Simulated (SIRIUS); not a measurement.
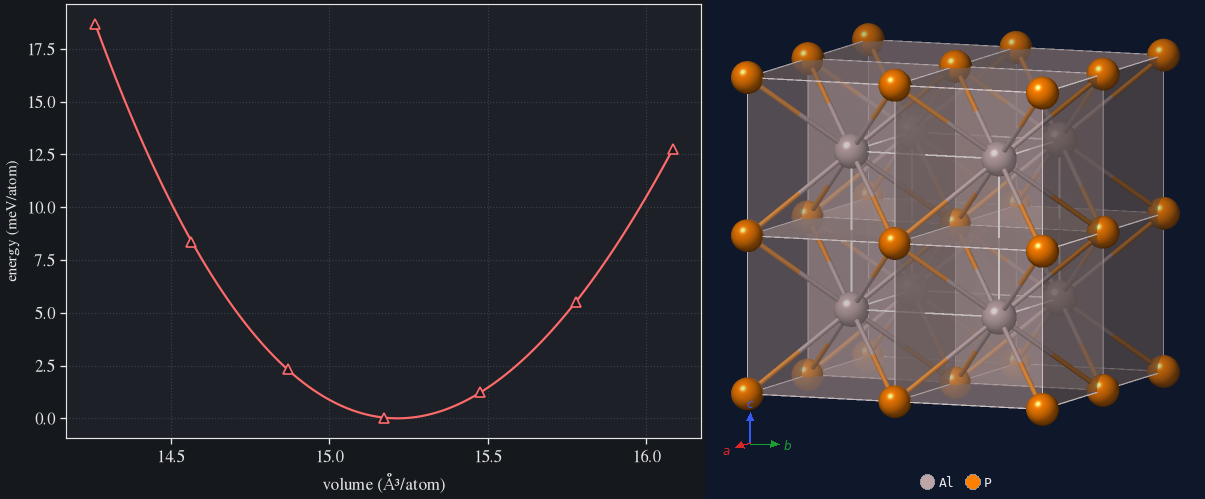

Plotted: energy against volume for AlP, space group Pm-3m (No. 221) (cell built by us, not taken from a database). The conventional cell is drawn beside the plot.

Structure:
```xyz
2
Lattice="3.1191 0.0000 0.0000 0.0000 3.1191 0.0000 0.0000 0.0000 3.1191" Properties=species:S:1:pos:R:3 pbc="T T T"
Al    0.0000    0.0000    0.0000
P     1.5596    1.5596    1.5596
```

Calculation (SIRIUS 7.12.0): all-electron LAPW DFT, no spin polarisation; energies at scaled volumes of the given cell, shape and fractions fixed, counted from the fit's minimum, third-order Birch-Murnaghan fit. Level: PBE.

- k mesh: 9×9×9
- occupations: Fermi–Dirac
- smearing width: 0.05 eV
- potentials: all electron FP LAPW
- program settings: basis apw+lo standard, gk cutoff 3.41 1/bohr, pw cutoff 20 1/bohr

Question: What equilibrium volume and bulk modulus follow from the curve?

Answer: A third-order Birch–Murnaghan fit gives V0 = 15.22 Å³/atom, B0 = 90.3 GPa and B′ = 3.8.

Cost: the PBE equation of state behind this (2 atoms in its input) needed 2.8 min of wall time on one thread of Arm Neoverse V2. The host was shared, so the time is rough.
